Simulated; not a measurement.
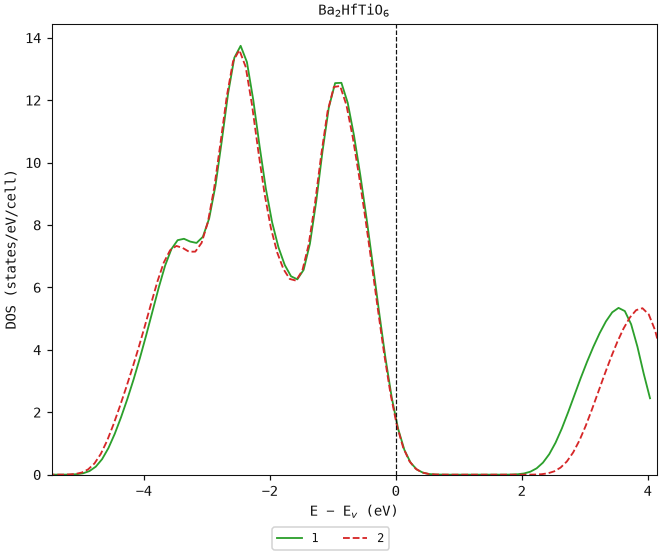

Total densities of states of Ba₂HfTiO₆, space group Pmm2, 10 atoms in the cell, relaxed with r2SCAN (a = 4.10 Å, b = 8.11 Å, c = 4.16 Å, α = 90.00°, β = 90.00°, γ = 90.00°), by two methods on the same cell. The DOS curves are built from the levels of the k mesh with Gaussians 0.55 eV wide, which also blur the band edges; ripples of that width can come from the mesh. Each is counted from its own valence-band top.

> Which curve is which? The methods: PBE, r2SCAN.

1 is PBE; 2 is r2SCAN. PBE gives a gap of 2.48 eV and r2SCAN gives a gap of 2.84 eV.

Settings. PBE: built-in PAW set, no spin polarisation, no spin-orbit coupling, 6×4×6 k mesh, 420 eV cutoff, Fermi-Dirac smearing of 0.02 eV. r2SCAN: built-in PAW set, no spin polarisation, no spin-orbit coupling, 6×4×6 k mesh, 500 eV cutoff, fixed occupations.

Gaps are the smallest over all k points computed. Spin-orbit coupling is left out, which matters for Hf. LDA, GGA and most meta-GGA functionals understate gaps. The cell was built by a generator and needn't be a form met in nature. r2SCAN: the PAW data sets were made with another functional.

Wall time of the runs with 10 atoms in the input: PBE band structure, 24 s; r2SCAN single point, 25 s. They ran on 4 threads of AMD EPYC 7R43 (Zen 3). The times give a sense of scale, and aren't a controlled comparison. The hosts were shared, and the program was a development build.
